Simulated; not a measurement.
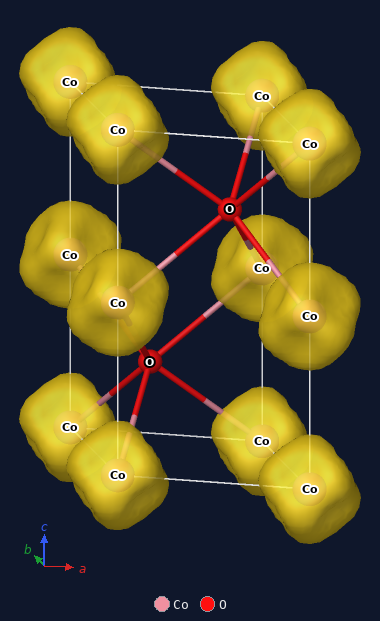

*CoO. Isosurface of the magnetisation density (up minus down) at +0.4 e/Å³ (yellow), seen slightly off an axis. Sticks mark near contacts.*

Space group P6₃/mmc; started from the nickel arsenide prototype, which need not be the ambient phase; computed pressure about 15 GPa in this cell; the SCF solution may not be the lowest one; Hubbard U of 5 eV on Co d only; the program warned that a lower state may break the symmetry and another magnetic order may lie lower; spin-polarised.

Theory: DFT r2SCAN+U, scalar-relativistic, plane waves, PAW.

The density is the valence pseudo-density of a PAW calculation; it isn't the true density close to the nuclei.

```
Co O
1.0
     2.89173    0.00000    0.00000
    -1.44586    2.50431    0.00000
     0.00000    0.00000    5.15964
Co O
2 2
Direct
  0.00000 0.00000 0.00000
  0.00000 0.00000 0.50000
  0.33333 0.66667 0.25000
  0.66667 0.33333 0.75000
```

Question: Where is the spin, and how is it ordered?

Answer: The largest spin moments sit on Co: +2.6 μB (×2) in one cell of 4 atoms, with smaller moments on other sites: O (up to +0.20 μB): parallel moments (a ferromagnetic arrangement) in this solution. The cell of the calculation (4 atoms) carries 6.0 μB of net spin moment.

The r2SCAN+U single point behind this (4 atoms in its input) took 3.4 min of wall time on one thread of virtual AMD Turin (Zen 5), with a peak memory of 1.9 GiB. Command: `dft run input.yaml --threads 1 --pin off --max-ram 2560MiB --backend cpu --events-out ev --progress --plain --runs-dir out`. The host was shared with other jobs. The program was a development build.
